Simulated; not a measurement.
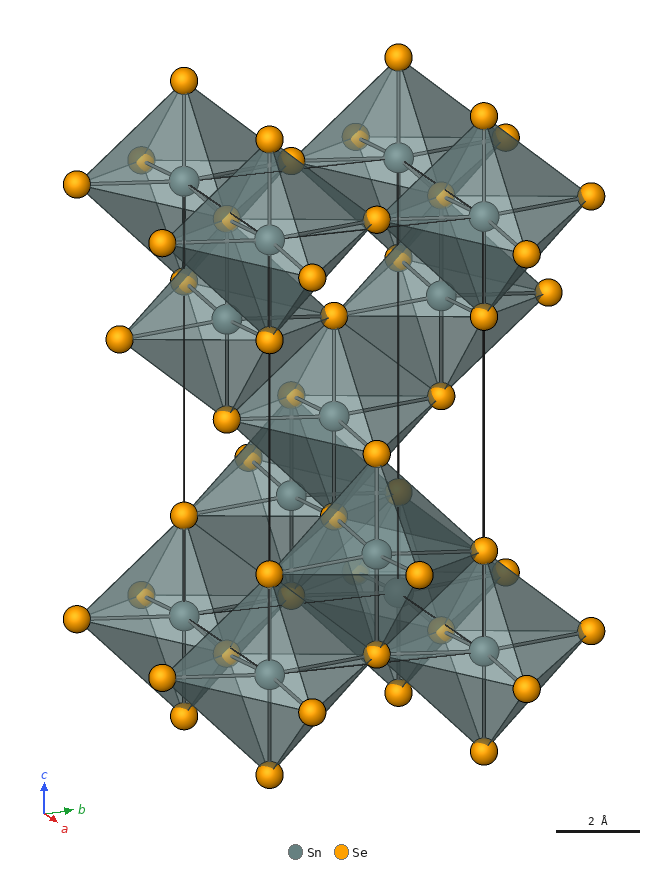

Drawn in the polyhedral manner and seen slightly off an axis. Atoms at the boundary of the conventional unit cell (the box) are drawn once for each face, edge or corner they touch. Some neighbours outside the box are added.

SnSe2, space group I4_1/amd (No. 141), a = 5.629 Å, b = 5.629 Å, c = 11.023 Å, α = 90.00°, β = 90.00°, γ = 90.00°. It goes back to a structure type filled with these elements by a generator (whether the compound takes this form wasn't checked). Earlier steps of the study may have refined or changed the cell and positions. The program was used for an electronic-structure calculation on it.

This one geometry was computed with an electronic-structure code (DFT, plane waves, PAW) at six levels of theory: PBE with spin-orbit coupling, PBE0, r2SCAN, LDA, HSE06 and PBE. It was relaxed beforehand with r2SCAN.

Which level gives the highest pressure at this volume, and what does that say about its equilibrium volume?

Answer. Highest: PBE with spin-orbit coupling (2.0 GPa) and PBE (1.9 GPa), which points to the largest equilibrium volume. Lowest, with the smallest volume: LDA (-2.0 GPa). Levels within 0.5 GPa of each other can't be told apart.

How does the band gap change with the level of theory?

Answer. LDA: a gap of 0.16 eV, indirect; PBE with spin-orbit coupling: a gap of 0.25 eV, indirect; PBE: a gap of 0.30 eV, indirect; r2SCAN: a gap of 0.48 eV, indirect; HSE06: a gap of 1.01 eV, indirect; PBE0: a gap of 1.67 eV, indirect.

Collect the results in a table.

Answer.
| level | cutoff (eV) | k-mesh of the run's cell | gap (eV) | pressure (GPa) |
| --- | --- | --- | --- | --- |
| PBE with spin-orbit coupling | 420 | 6×6×6 | 0.25 | 2.0 |
| PBE0 | 420 | 4×4×4 | 1.67 | -0.5 |
| r2SCAN | 500 | 6×6×6 | 0.48 | 0.0 |
| LDA | 420 | 6×6×6 | 0.16 | -2.0 |
| HSE06 | 420 | 4×4×4 | 1.01 | -0.4 |
| PBE | 420 | 6×6×6 | 0.30 | 1.9 |

Gaps are taken on the k-mesh, the band path or extra points of each run.

Time and hardware: 6 timed runs behind this (inputs of 6 atoms) took 6.8 to 68 s of wall time each (median 13 s), on 2 threads of AMD EPYC 7R13 (Zen 3), plus one NVIDIA H100 GPU for 3 of the runs. Of these: LDA single point, 6.8 s on 2 threads; PBE band structure, 11 s on 2 threads; r2SCAN single point, 15 s on 2 threads; PBE0 single point, 62 s on one NVIDIA H100 GPU, with 2 threads; HSE06 single point, 68 s on one NVIDIA H100 GPU, with 2 threads. The times give a sense of scale, and aren't a controlled comparison. The hosts were shared with other jobs. The program was a development build.
